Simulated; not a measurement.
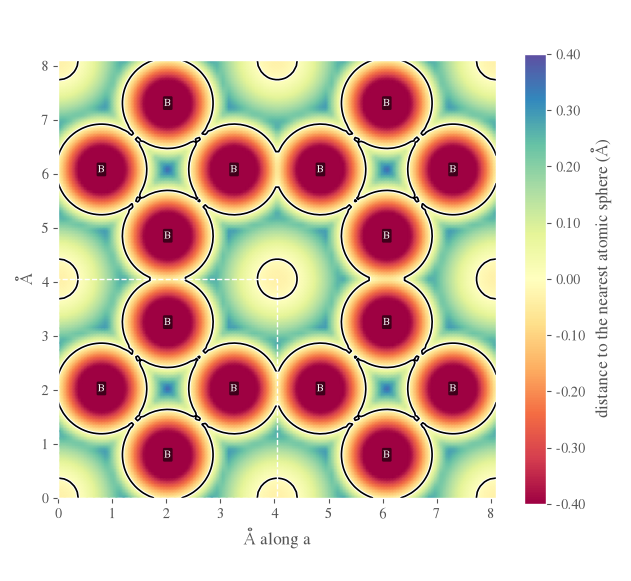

Map of the distance to the nearest atomic sphere in ThB6 (Pm-3m, No. 221), computed on the section z = 0.500 (parallel to a and b; the dashed line is one cell). The black line marks the spheres' surfaces; positive values are empty space; unlabelled circles belong to atoms above or below the section.

Hard-sphere model; covalent radii (Cordero): Th 2.06 Å, B 0.84 Å.

Origin of the cell: the end point of a relaxation in a fixed cell with the program, DFT r2SCAN, scalar-relativistic, plane waves, PAW.

```
CELL_PARAMETERS angstrom
4.05201 0.00000 0.00000
0.00000 4.05201 0.00000
0.00000 0.00000 4.05201
ATOMIC_POSITIONS crystal
Th 0.00000 0.00000 0.00000
B 0.19720 0.50000 0.50000
B 0.80280 0.50000 0.50000
B 0.50000 0.50000 0.19720
B 0.50000 0.50000 0.80280
B 0.50000 0.19720 0.50000
B 0.50000 0.80280 0.50000
```

**Where is the largest hole in this section, and how large is it?**

At 0.500, 0.500, 0.500 (fractional), where the distance reaches 0.39 Å; it is enclosed by 6 B in an octahedral arrangement. It is the largest hole of the crystal.

**How much of the crystal lies outside the spheres?**

About 23 % of the cell's volume, and 44 % of this section's area.

**What can pass through?**

The largest sphere that fits anywhere has a diameter of 0.77 Å; the largest that can travel through the crystal, about 0.4 Å.

The r2SCAN relaxation behind this (7 atoms in its input) took 11 s (wall time) on 8 threads (processor not recorded). The program was a development build.
